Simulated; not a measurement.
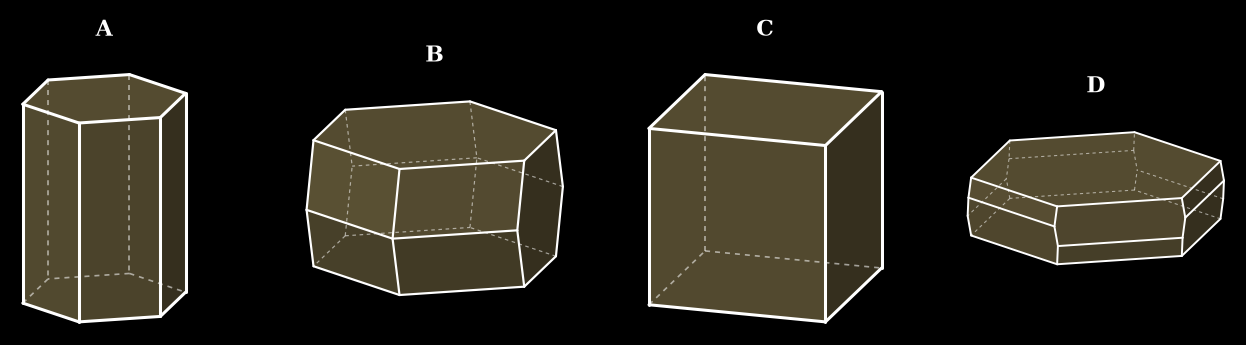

First Brillouin zones computed for the structures below (computed or model cells, partly hypothetical), each scaled to its frame and seen from the same direction (third Cartesian axis up).

**Match each zone to its crystal.**
1. C, Fmmm (No. 69), a = 2.46 Å, b = 4.25 Å, c = 7.11 Å, α = 90.00°, β = 90.00°, γ = 90.00°
2. Cs, P6/mmm (No. 191), a = 8.79 Å, b = 8.79 Å, c = 5.26 Å, α = 90.00°, β = 90.00°, γ = 120.00°
3. Ru, R-3m, No. 166, hexagonal axes, a = 2.71 Å, b = 2.71 Å, c = 26.04 Å, α = 90.00°, β = 90.00°, γ = 120.00°
4. S, Pm-3m (No. 221), a = 2.57 Å, b = 2.57 Å, c = 2.57 Å, α = 90.00°, β = 90.00°, γ = 90.00°

A is 2 (primitive hexagonal, a hexagonal prism); B is 1 (face-centred orthorhombic, an elongated dodecahedron); C is 4 (simple cubic, a parallelepiped); D is 3 (rhombohedral, a truncated octahedron).

Run times: 4 timed runs behind this took 26 s to 7.3 min of wall time each, on one thread (processor not recorded). The program was a development build.
